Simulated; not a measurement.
# Run report: ZrTiO₄, geometry relaxation (part 3 of 3)

The same run, continued: ZrTiO₄ (P1, 6 atoms in the cell); DFT, PBEsol, plane waves, PAW, no spin polarisation; cutoff 420 eV, 6×6×6 k-mesh, Fermi–Dirac smearing of 0.05 eV. The structure was built on a prototype by a generator; it need not be a known phase.

Geometry of the input (Å; fractional positions):
```
0.0087  3.0518  3.1290
3.0677  0.0426  3.0950
3.1106  3.0608  -0.0003
Zr 0.3433  0.2771  0.2201
Ti -0.0048  0.0452  -0.0106
O  0.5943  0.6603  0.5812
O  0.5987  0.5662  0.1460
O  0.6844  0.0830  0.6085
O  0.1380  0.5704  0.6320
```

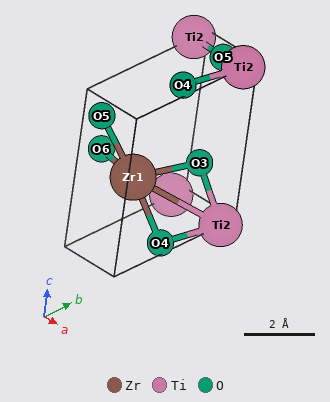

Figure 1. The geometry at step 24 of the log (ball-and-stick view of the reduced cell, seen slightly off an axis; atoms are numbered from 1 in the order of the input).

**Trajectory as extended XYZ, continued**
```
6
Lattice="0.0775 3.2062 4.1843 3.0603 0.2002 4.0548 2.9230 2.9417 0.3357" Properties=species:S:1:pos:R:3:forces:R:3 step=10 energy=-8852.19116 pressure_GPa=3.18
Zr    1.6646    1.4519    2.2475    0.7326  -0.2156  -0.7780
Ti    0.5634   -0.0873    0.0235    0.4783   0.4718   0.3791
O     3.5934    3.3264    6.4386   -0.6886   0.7199  -0.7179
O     1.9620    1.9440    4.1477    0.8831  -0.9448   0.2749
O     2.1223    4.8822    4.4498   -1.0767  -0.6027   0.5593
O     3.3794    2.8748    2.2025   -0.3288   0.5713   0.2826
6
Lattice="0.0663 3.1331 4.2670 2.9978 0.1594 4.1646 2.8967 2.9361 0.2586" Properties=species:S:1:pos:R:3:forces:R:3 step=11 energy=-8852.51389 pressure_GPa=-2.38
Zr    1.6872    1.4359    2.2467    0.8172   0.1356  -0.3698
Ti    0.5584   -0.0873    0.0279    0.2886   0.0287   0.3891
O     3.4810    3.2458    6.6290   -0.5151   0.5562  -0.5202
O     1.9550    1.8420    4.1961    0.3718  -0.4901   0.1259
O     2.0496    4.7859    4.5369   -0.6572  -0.5291   0.2171
O     3.3327    2.8956    2.1414   -0.3053   0.2987   0.1578
6
Lattice="0.0525 3.0220 4.3041 2.8760 0.1323 4.2130 2.8467 2.9127 0.1591" Properties=species:S:1:pos:R:3:forces:R:3 step=12 energy=-8852.59596 pressure_GPa=4.70
Zr    1.7150    1.4216    2.1970    0.0090   0.9046   0.6139
Ti    0.5454   -0.0924    0.0361   -0.0954   0.1317   0.2591
O     3.2810    3.1558    6.7279    0.5906  -0.2713  -0.6317
O     1.9098    1.7118    4.1814    0.2532  -0.1349   0.6547
O     1.9504    4.6304    4.5744   -0.2328  -0.4636  -1.2690
O     3.2526    2.9184    2.0385   -0.5247  -0.1666   0.3730
6
Lattice="-0.1037 2.9909 4.1885 2.8342 0.0487 4.0267 2.8635 2.8665 0.0185" Properties=species:S:1:pos:R:3:forces:R:3 step=13 energy=-8852.83440 pressure_GPa=1.33
Zr    1.7320    1.5419    2.0808    0.1177  -0.0770  -0.3766
Ti    0.5702   -0.1824    0.0279   -0.2706   0.1832  -0.2558
O     3.1380    3.0703    6.4074    0.1470  -0.0736   0.2418
O     1.7646    1.5872    4.0944    0.0443  -0.0653   0.1467
O     1.7838    4.4528    4.2773    0.0362  -0.0396   0.1497
O     3.2424    2.9180    1.8790   -0.0746   0.0721   0.0942
6
Lattice="-0.2160 2.9567 4.1624 2.7143 0.0444 3.8948 2.9044 2.8872 -0.1470" Properties=species:S:1:pos:R:3:forces:R:3 step=14 energy=-8852.86349 pressure_GPa=-0.34
Zr    1.7026    1.6795    1.9536    0.0236   0.0041   0.3729
Ti    0.4861   -0.3049    0.0099   -0.0496   0.1884   0.1642
O     2.9519    3.0815    6.2639    0.0266   0.0761  -0.0798
O     1.6434    1.5053    3.9793    0.1627  -0.0754  -0.0848
O     1.7343    4.3969    4.1616   -0.1043  -0.0965  -0.2759
O     3.2735    2.9848    1.6866   -0.0592  -0.0968  -0.0967
6
Lattice="-0.1445 2.9468 4.1328 2.7737 0.0317 3.9478 2.9131 2.9111 -0.1088" Properties=species:S:1:pos:R:3:forces:R:3 step=15 energy=-8852.88338 pressure_GPa=0.11
Zr    1.7675    1.5970    2.0008    0.0042   0.0327  -0.0006
Ti    0.4501   -0.2611    0.0189    0.0206  -0.0502   0.0086
O     3.0994    3.0611    6.2793   -0.0335   0.0076  -0.0242
O     1.7070    1.5249    4.0116    0.0261  -0.0333  -0.0253
O     1.7994    4.4340    4.1398   -0.0254  -0.0045   0.0181
O     3.2865    2.9877    1.7346    0.0083   0.0477   0.0239
6
Lattice="-0.1506 2.9266 4.1258 2.7651 0.0171 3.9489 2.9110 2.9061 -0.1298" Properties=species:S:1:pos:R:3:forces:R:3 step=16 energy=-8852.88511 pressure_GPa=0.00
Zr    1.7814    1.6013    1.9964    0.0020   0.0010   0.0040
Ti    0.4424   -0.2669    0.0174   -0.0035   0.0075  -0.0010
O     3.0812    3.0265    6.2704    0.0048  -0.0055   0.0195
O     1.6952    1.4988    4.0035   -0.0025  -0.0007   0.0036
O     1.7846    4.4049    4.1258    0.0036   0.0028  -0.0059
O     3.2870    2.9883    1.7118   -0.0045  -0.0051  -0.0204
6
Lattice="-0.1500 2.9287 4.1282 2.7665 0.0203 3.9487 2.9130 2.9060 -0.1272" Properties=species:S:1:pos:R:3:forces:R:3 step=17 energy=-8852.88510 pressure_GPa=-0.01
Zr    1.7798    1.6031    1.9970    0.0002  -0.0017  -0.0033
Ti    0.4437   -0.2669    0.0178   -0.0017  -0.0029   0.0005
O     3.0836    3.0324    6.2740    0.0000  -0.0003  -0.0040
O     1.6971    1.5005    4.0044   -0.0013   0.0015   0.0019
O     1.7881    4.4069    4.1293    0.0030   0.0027   0.0020
O     3.2884    2.9889    1.7137   -0.0001   0.0007   0.0030
6
Lattice="-0.1500 2.9287 4.1282 2.7665 0.0203 3.9487 2.9130 2.9060 -0.1272" Properties=species:S:1:pos:R:3:forces:R:3 step=18 energy=-8854.05438 pressure_GPa=14.18
Zr    1.7798    1.6031    1.9970   -0.0177   0.0594  -0.0025
Ti    0.4437   -0.2669    0.0178    0.0045  -0.0503  -0.0120
O     3.0836    3.0324    6.2740   -0.0272   0.0475  -0.1325
O     1.6971    1.5005    4.0044    0.0188  -0.0502   0.2977
O     1.7881    4.4069    4.1293    0.0008  -0.0531  -0.2924
O     3.2884    2.9889    1.7137    0.0207   0.0467   0.1417
6
Lattice="-0.1525 2.8951 4.2777 2.7348 0.0113 4.1027 2.8794 2.8773 -0.1343" Properties=species:S:1:pos:R:3:forces:R:3 step=19 energy=-8854.47663 pressure_GPa=10.73
Zr    1.7683    1.5925    2.0763    0.0037   0.0556  -0.0463
Ti    0.4380   -0.2518    0.0166   -0.0258  -0.0238   0.0169
O     3.0381    2.9815    6.5544   -0.0460   0.0395  -0.0511
O     1.6814    1.4753    4.1144    0.0239  -0.0711   0.0492
O     1.7484    4.3532    4.3222   -0.0063  -0.0502  -0.0478
O     3.2581    2.9528    1.7278    0.0505   0.0498   0.0789
6
Lattice="-0.1664 2.8747 4.4335 2.7114 0.0123 4.2419 2.8710 2.8569 -0.1482" Properties=species:S:1:pos:R:3:forces:R:3 step=20 energy=-8854.77329 pressure_GPa=6.77
Zr    1.7549    1.6234    2.1440    0.0016  -0.0847   0.0142
Ti    0.4350   -0.2568    0.0161    0.0116  -0.0599  -0.0096
O     2.9871    2.9629    6.8395   -0.0175   0.0866  -0.1307
O     1.6638    1.4463    4.1905   -0.0579  -0.0158   0.2418
O     1.7255    4.3049    4.5394    0.0679  -0.0088  -0.2380
O     3.2630    2.9323    1.7252   -0.0057   0.0825   0.1222
6
Lattice="-0.1487 2.8198 4.5835 2.6679 0.0098 4.4094 2.8162 2.8111 -0.1395" Properties=species:S:1:pos:R:3:forces:R:3 step=21 energy=-8854.93281 pressure_GPa=7.51
Zr    1.7338    1.5903    2.2310   -0.0019  -0.1418  -0.0082
Ti    0.4191   -0.2227    0.0186    0.0168  -0.0241   0.0331
O     2.9469    2.9008    7.1425   -0.0319   0.1009  -0.1846
O     1.6537    1.4085    4.3068   -0.0307  -0.0091   0.1525
O     1.6941    4.2207    4.7437    0.0384  -0.0126  -0.1678
O     3.2086    2.8812    1.7531    0.0093   0.0866   0.1753
6
Lattice="-0.1102 2.8568 4.7349 2.7196 0.0161 4.5911 2.8257 2.8376 -0.0910" Properties=species:S:1:pos:R:3:forces:R:3 step=22 energy=-8855.00215 pressure_GPa=-1.64
Zr    1.7341    1.5699    2.3261    0.1628  -0.1254   0.1380
Ti    0.4317   -0.2005    0.0297    0.0536  -0.1859  -0.1202
O     3.0366    2.9470    7.4451   -0.0374   0.0241   0.1342
O     1.7007    1.4415    4.4435   -0.1931   0.1696  -0.0278
O     1.7590    4.2811    4.9596    0.0470   0.0624   0.0644
O     3.2192    2.8984    1.8536   -0.0329   0.0551  -0.1886
6
Lattice="-0.0953 2.8291 4.7621 2.7152 0.0057 4.6425 2.8090 2.8231 -0.0891" Properties=species:S:1:pos:R:3:forces:R:3 step=23 energy=-8855.01969 pressure_GPa=0.05
Zr    1.7580    1.5409    2.3566    0.0112  -0.0088  -0.0127
Ti    0.4210   -0.2059    0.0283   -0.0133   0.0688   0.0077
O     3.0474    2.9089    7.5298    0.0119   0.0039  -0.0422
O     1.6899    1.4264    4.4727    0.0233  -0.0266  -0.0154
O     1.7573    4.2494    5.0053   -0.0099  -0.0300   0.0312
O     3.1967    2.8982    1.8464   -0.0234  -0.0071   0.0313
6
Lattice="-0.0928 2.8190 4.7596 2.7226 0.0028 4.6452 2.8126 2.8144 -0.0880" Properties=species:S:1:pos:R:3:forces:R:3 step=24 energy=-8855.02062 pressure_GPa=0.07
Zr    1.7636    1.5318    2.3576    0.0029  -0.0227   0.0075
Ti    0.4197   -0.1951    0.0284    0.0088  -0.0353   0.0034
O     3.0643    2.9005    7.5275   -0.0234   0.0043   0.0255
O     1.6922    1.4127    4.4710   -0.0048   0.0225   0.0119
O     1.7701    4.2218    5.0071   -0.0070   0.0323  -0.0148
O     3.1902    2.8968    1.8501    0.0235  -0.0011  -0.0335
6
Lattice="-0.0963 2.8230 4.7598 2.7183 0.0026 4.6421 2.8108 2.8177 -0.0906" Properties=species:S:1:pos:R:3:forces:R:3 step=25 energy=-8855.02064 pressure_GPa=-0.00
Zr    1.7612    1.5345    2.3564    0.0002   0.0008  -0.0028
Ti    0.4202   -0.1996    0.0281    0.0009  -0.0032  -0.0031
O     3.0534    2.9014    7.5248   -0.0016   0.0001  -0.0015
O     1.6900    1.4190    4.4703   -0.0008   0.0003   0.0033
O     1.7593    4.2351    5.0040    0.0006   0.0011   0.0003
O     3.1944    2.8944    1.8457    0.0007   0.0009   0.0038
6
Lattice="-0.0963 2.8230 4.7598 2.7183 0.0026 4.6421 2.8108 2.8177 -0.0906" Properties=species:S:1:pos:R:3:forces:R:3 step=26 energy=-8855.21891 pressure_GPa=2.23
Zr    1.7612    1.5345    2.3564    0.0016  -0.0107  -0.0018
Ti    0.4202   -0.1996    0.0281    0.0002   0.0125   0.0003
O     3.0534    2.9014    7.5248   -0.0032   0.0008  -0.0123
O     1.6900    1.4190    4.4703    0.0132  -0.0028  -0.0523
O     1.7593    4.2351    5.0040   -0.0138   0.0001   0.0556
O     3.1944    2.8944    1.8457    0.0020   0.0001   0.0105
6
Lattice="-0.0591 2.7892 4.9033 2.7235 -0.0030 4.8255 2.7798 2.7902 -0.0599" Properties=species:S:1:pos:R:3:forces:R:3 step=27 energy=-8855.28944 pressure_GPa=1.32
Zr    1.7645    1.4889    2.4531   -0.0025  -0.0087   0.0015
Ti    0.4115   -0.1596    0.0347    0.0043  -0.0182  -0.0007
O     3.0809    2.8480    7.8323   -0.0009   0.0114   0.0126
O     1.7136    1.4086    4.5872   -0.0171   0.0007   0.0372
O     1.7662    4.1969    5.2224    0.0228   0.0098  -0.0373
O     3.1733    2.8502    1.9081   -0.0065   0.0053  -0.0132
6
Lattice="-0.0260 2.7680 4.9971 2.7452 -0.0061 4.9534 2.7703 2.7736 -0.0315" Properties=species:S:1:pos:R:3:forces:R:3 step=28 energy=-8855.29982 pressure_GPa=0.04
Zr    1.7753    1.4553    2.5212    0.0140  -0.0139  -0.0163
Ti    0.4095   -0.1353    0.0403   -0.0080  -0.0227   0.0139
O     3.1288    2.8180    8.0471   -0.0145   0.0182  -0.0786
O     1.7381    1.4023    4.6741    0.0016   0.0082   0.0049
O     1.7943    4.1751    5.3648   -0.0084  -0.0070  -0.0020
O     3.1692    2.8251    1.9546    0.0152   0.0174   0.0781
6
Lattice="-0.0352 2.7720 4.9999 2.7337 -0.0063 4.9474 2.7675 2.7774 -0.0406" Properties=species:S:1:pos:R:3:forces:R:3 step=29 energy=-8855.29974 pressure_GPa=-0.11
Zr    1.7703    1.4649    2.5167    0.0003  -0.0065  -0.0003
Ti    0.4076   -0.1480    0.0393   -0.0009   0.0386   0.0003
O     3.1103    2.8262    8.0368   -0.0035  -0.0061   0.0379
O     1.7264    1.4024    4.6692    0.0020  -0.0089   0.0246
O     1.7834    4.1784    5.3639   -0.0017  -0.0102  -0.0226
O     3.1639    2.8338    1.9500    0.0039  -0.0070  -0.0399
6
Lattice="-0.0341 2.7694 4.9987 2.7351 -0.0059 4.9469 2.7678 2.7744 -0.0390" Properties=species:S:1:pos:R:3:forces:R:3 step=30 energy=-8855.30052 pressure_GPa=0.03
Zr    1.7711    1.4613    2.5167   -0.0001  -0.0020   0.0022
Ti    0.4075   -0.1418    0.0396    0.0016   0.0050  -0.0033
O     3.1124    2.8217    8.0375   -0.0090   0.0083  -0.0057
O     1.7281    1.4019    4.6707    0.0100  -0.0120   0.0012
O     1.7841    4.1739    5.3615   -0.0021   0.0011  -0.0005
O     3.1652    2.8289    1.9493   -0.0005  -0.0005   0.0061
6
Lattice="-0.0335 2.7692 4.9986 2.7353 -0.0059 4.9474 2.7679 2.7748 -0.0390" Properties=species:S:1:pos:R:3:forces:R:3 step=31 energy=-8855.30052 pressure_GPa=-0.00
Zr    1.7712    1.4611    2.5168   -0.0003  -0.0003  -0.0003
Ti    0.4074   -0.1409    0.0396   -0.0004  -0.0009   0.0005
O     3.1126    2.8216    8.0376    0.0000   0.0001   0.0008
O     1.7291    1.4013    4.6710    0.0002  -0.0003   0.0009
O     1.7845    4.1743    5.3615    0.0004   0.0007  -0.0009
O     3.1656    2.8287    1.9498    0.0001   0.0007  -0.0009
6
Lattice="-0.0335 2.7692 4.9986 2.7353 -0.0059 4.9474 2.7679 2.7748 -0.0390" Properties=species:S:1:pos:R:3:forces:R:3 step=32 energy=-8855.31810 pressure_GPa=0.20
Zr    1.7712    1.4611    2.5168   -0.0001  -0.0021  -0.0003
Ti    0.4074   -0.1409    0.0396   -0.0004   0.0012   0.0004
O     3.1126    2.8216    8.0376   -0.0009   0.0002   0.0027
O     1.7291    1.4013    4.6710    0.0006  -0.0004  -0.0046
O     1.7845    4.1743    5.3615   -0.0001   0.0005   0.0047
O     3.1656    2.8287    1.9498    0.0008   0.0007  -0.0028
6
Lattice="-0.0213 2.7609 5.0299 2.7405 -0.0072 4.9916 2.7615 2.7683 -0.0286" Properties=species:S:1:pos:R:3:forces:R:3 step=33 energy=-8855.31969 pressure_GPa=0.05
Zr    1.7742    1.4481    2.5403    0.0001  -0.0021   0.0003
Ti    0.4050   -0.1293    0.0418    0.0000  -0.0018   0.0000
O     3.1250    2.8068    8.1090   -0.0010   0.0006  -0.0002
O     1.7387    1.4006    4.7003   -0.0008   0.0016  -0.0017
O     1.7899    4.1674    5.4103    0.0006   0.0017   0.0014
O     3.1638    2.8160    1.9681    0.0010   0.0004   0.0002
6
Lattice="-0.0183 2.7593 5.0349 2.7431 -0.0075 4.9996 2.7612 2.7670 -0.0259" Properties=species:S:1:pos:R:3:forces:R:3 step=34 energy=-8855.31960 pressure_GPa=-0.00
Zr    1.7757    1.4451    2.5447   -0.0003   0.0007  -0.0001
Ti    0.4049   -0.1275    0.0423   -0.0002   0.0008  -0.0001
O     3.1294    2.8038    8.1214    0.0005  -0.0012  -0.0001
O     1.7417    1.4011    4.7056   -0.0004   0.0003  -0.0006
O     1.7922    4.1666    5.4187    0.0004   0.0003   0.0007
O     3.1650    2.8132    1.9723    0.0000  -0.0009   0.0001
6
Lattice="-0.0183 2.7593 5.0349 2.7431 -0.0075 4.9996 2.7612 2.7670 -0.0259" Properties=species:S:1:pos:R:3:forces:R:3 step=35 energy=-8855.32049 pressure_GPa=0.00
Zr    1.7757    1.4451    2.5447   -0.0002   0.0002  -0.0001
Ti    0.4049   -0.1275    0.0423   -0.0002   0.0010  -0.0001
O     3.1294    2.8038    8.1214    0.0003  -0.0010   0.0001
O     1.7417    1.4011    4.7056   -0.0004   0.0004  -0.0009
O     1.7922    4.1666    5.4187    0.0004   0.0003   0.0011
O     3.1650    2.8132    1.9723    0.0001  -0.0008   0.0000
6
Lattice="-0.0161 2.7582 5.0386 2.7446 -0.0078 5.0057 2.7605 2.7661 -0.0240" Properties=species:S:1:pos:R:3:forces:R:3 step=36 energy=-8855.32048 pressure_GPa=-0.01
Zr    1.7765    1.4429    2.5480    0.0000  -0.0001   0.0000
Ti    0.4045   -0.1254    0.0426   -0.0001  -0.0001   0.0001
O     3.1320    2.8012    8.1307   -0.0001  -0.0002  -0.0001
O     1.7438    1.4014    4.7096    0.0000   0.0003  -0.0006
O     1.7935    4.1662    5.4249   -0.0001   0.0004   0.0005
O     3.1654    2.8109    1.9754    0.0002  -0.0002   0.0001
6
Lattice="-0.0161 2.7582 5.0386 2.7446 -0.0078 5.0057 2.7605 2.7661 -0.0240" Properties=species:S:1:pos:R:3:forces:R:3 step=37 energy=-8855.32050 pressure_GPa=-0.01
Zr    1.7765    1.4429    2.5480    0.0000  -0.0003   0.0000
Ti    0.4045   -0.1254    0.0426   -0.0001  -0.0001   0.0001
O     3.1320    2.8012    8.1307   -0.0001  -0.0002  -0.0001
O     1.7438    1.4014    4.7096    0.0001   0.0003  -0.0006
O     1.7935    4.1662    5.4249   -0.0001   0.0004   0.0005
O     3.1654    2.8109    1.9754    0.0002  -0.0002   0.0001
```

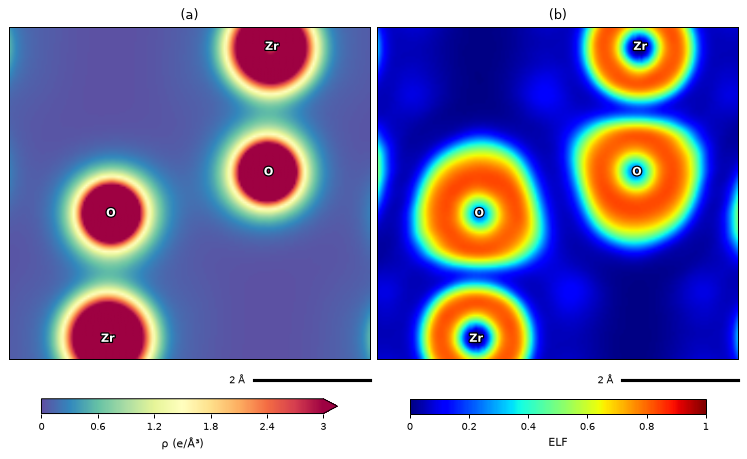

Figure 2. (a) valence electron density; (b) electron localisation function on the (010) plane of the conventional cell. Zr–O (2.16 Å): ρ at the midpoint is about 0.59 e/Å³; the ELF peaks at about 0.80 in the valence shell of O, 0.6 Å from its nucleus, and drops to about 0.20 between the two atoms. Away from the nuclei the density in this plane falls to 0.01 e/Å³ at its lowest. The strong features right at Zr lie inside the PAW spheres (semicore, d or f shells) and say nothing about bonding. Core electrons are frozen (PAW), so the fields are smoothed inside the atomic spheres.

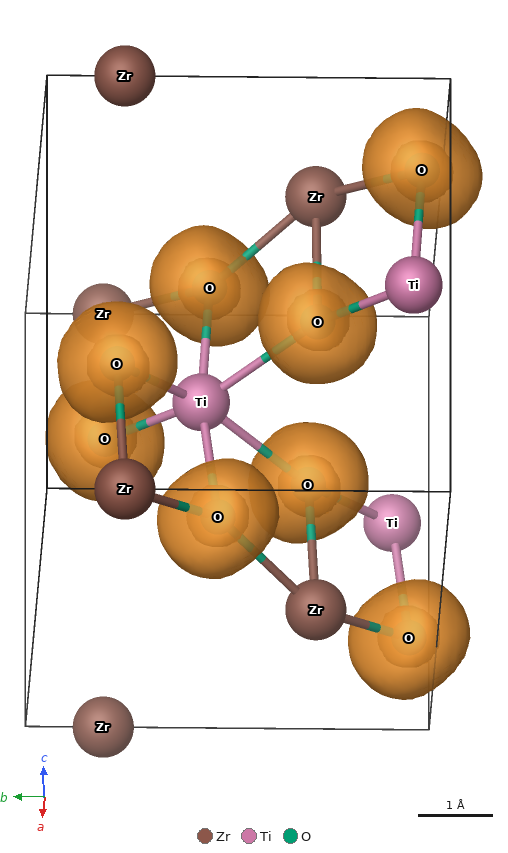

Figure 3. Isosurface of the ELF at 0.75 (orange), seen at an oblique angle. Core shells and regions of very low density are left out. Sticks mark near contacts. The outline is the cell set on symmetry axes. Profiles from the grid: Ti–O (1.87 Å): the ELF is about 0.25 at the midpoint. Zr–O (2.03 Å): the ELF peaks at about 0.85 in the valence shell of O, 0.6 Å from its nucleus, and drops to about 0.25 between the two atoms.

**Key numbers**

| quantity | value |
| --- | --- |
| outcome | converged |
| space group (tolerance 0.01 Å) | P1 (1) → C2 (5) |
| electrons treated | 48 |
| free energy | −8855.3205 eV |
| Fermi energy | 8.568 eV |
| gap on the k-point mesh | 2.59 eV |
| pressure | −0.01 GPa |
| final volume | 76.88 Å³ |
| largest force (length of the vector) at the end | 0.001 eV/Å |
| final cell | a = 5.744 Å, b = 5.709 Å, c = 3.908 Å, α = 70.53°, β = 70.58°, γ = 39.90° |
| wall time | 8.7 min (CPU time 17 min) |
| peak memory | 0.54 GiB |

Hardware used: 2 threads of Arm Neoverse V1. The host was shared, and the program was a development build.
